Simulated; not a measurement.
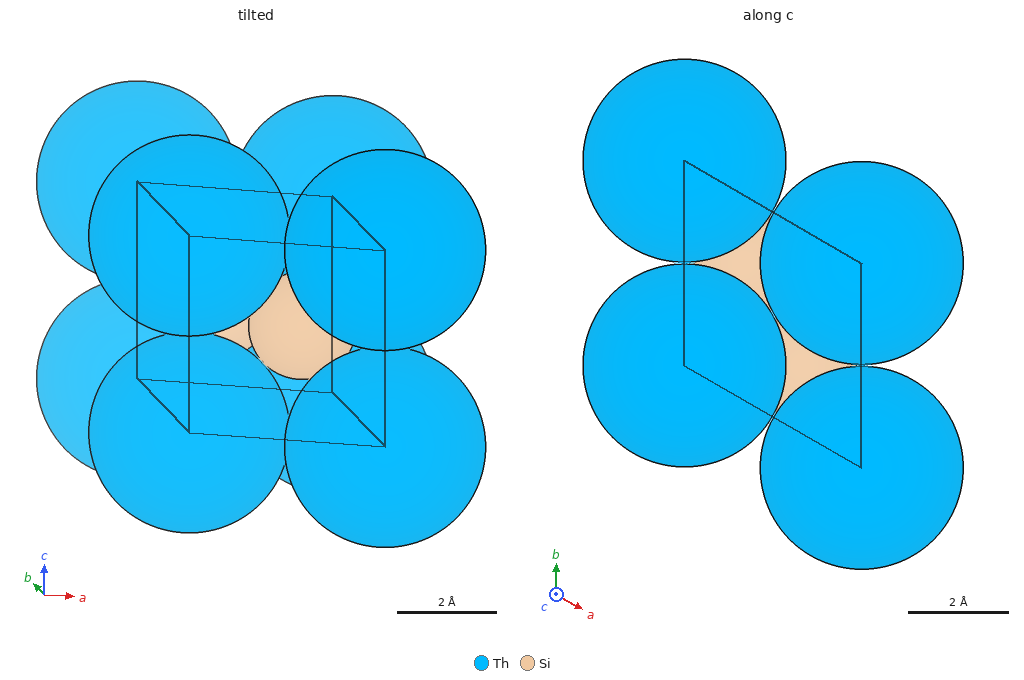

A space-filling rendering, viewed slightly off an axis and along the c axis. Thin lines show the conventional unit cell, with boundary atoms drawn in all their periodic places. Cell: a = 4.13 Å, b = 4.13 Å, c = 4.16 Å, α = 90.00°, β = 90.00°, γ = 120.00°.

Starting structure: a structure type known for this compound. Earlier steps of the study may have refined or changed the cell and positions. The program was used for an electronic-structure calculation on it.

Q: What structure is drawn here?

A: The material is ThSi$_{2}$. The symmetry is that of P6/mmm (No. 191), on a primitive hexagonal lattice. The structure is of the kind named AlB₂ type. With Z = 1, the cell contains 1 Th, 2 Si. About every Th there are twelve Si at about 3.2 Å. Si is linked to six Th and three Si (about 3.2 Å to Th, 2.4 Å to Si).

Setup: DFT PBE, scalar-relativistic, plane waves, PAW; a cutoff energy of 420 eV, 10×10×8 k-points, Gaussian smearing of 0.05 eV, no spin polarisation.

Q: Classify it as metallic or gapped, with the value.

A: No gap: in this calculation bands cross the Fermi level.

Q: What are the atomic charges by Bader's partition?

A: Th +1.53 e; Si -0.77 e.

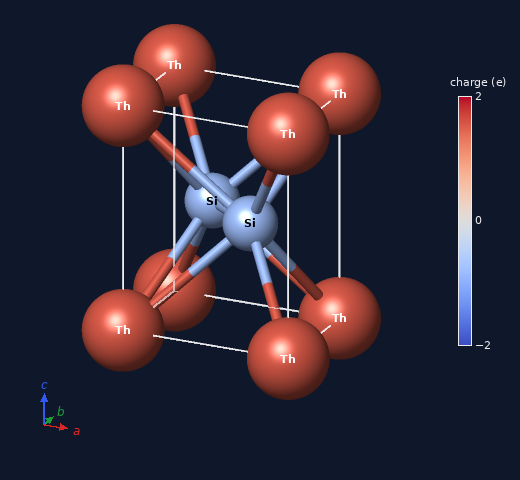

The atoms coloured by those charges. The run's cell of 3 atoms is drawn.

Q: Can this geometry be taken as optimised?

A: Yes. All forces vanish to within 0.01 eV/Å. The pressure is 0.0 GPa, close to zero.

Time and hardware: a run of the PBE single point behind this (3 atoms in its input) took 15 s of wall time on 2 threads (processor not recorded). Command: `dft run input.yaml --threads 2 --pin off --max-ram 2662MiB --backend cpu --events-out ev --progress --plain --runs-dir out`. The program was a development build.
